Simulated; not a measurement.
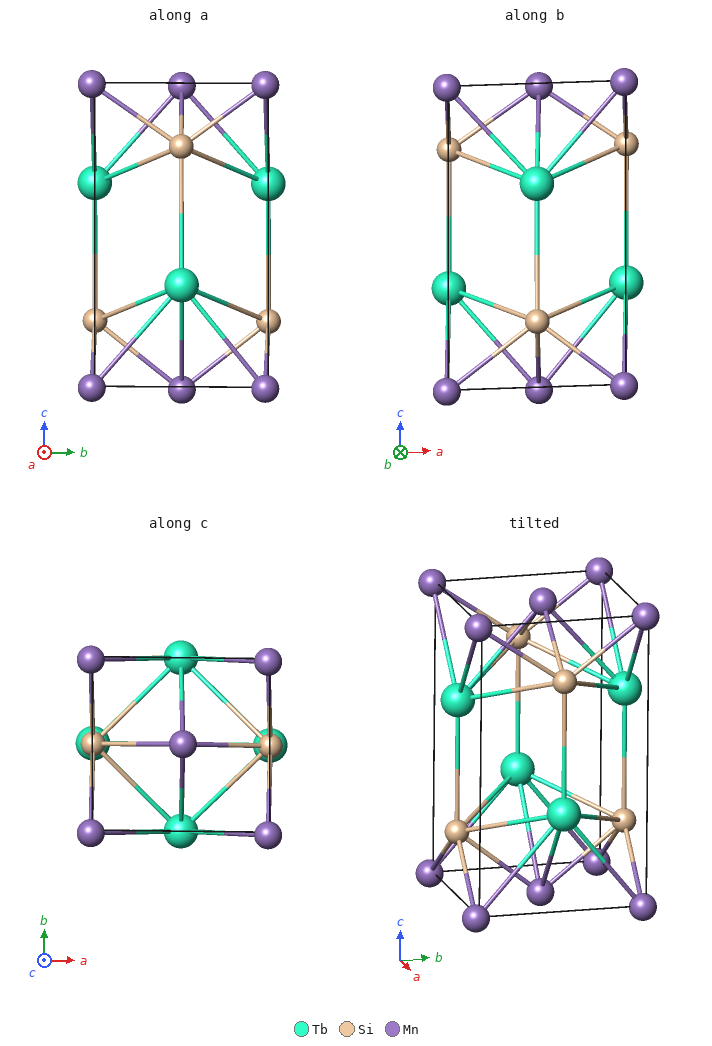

This ball-and-stick model is shown along the a axis, along the b axis, along the c axis and slightly off an axis. The unit cell is outlined; an atom on or near a face, edge or corner is repeated at each equivalent position.

Lattice parameters: a = 4.118 Å, b = 4.026 Å, c = 7.052 Å, α = 90.33°, β = 88.12°, γ = 90.71°. Put a along x and b in the xy plane.

Record the structure as a POSCAR file, with free fractional coordinates to two decimals.

```
Tb Si Mn
1.0
     4.118    0.000    0.000
    -0.050    4.026    0.000
     0.232   -0.038    7.049
Tb Si Mn
2 2 2
Direct
  0.50 0.00 0.67
  0.00 0.50 0.33
  0.50 0.00 0.22
  0.00 0.50 0.79
  0.51 0.50 0.99
  0.99 0.98 0.00
```

Origin: a known structure type with the cell strained and the atoms shaken on purpose; unrelaxed. It went into a calculation with the program.

Timing: the run behind this (6 atoms in its input) took 97 s (wall time) on one thread (processor not recorded). The program was a development build.
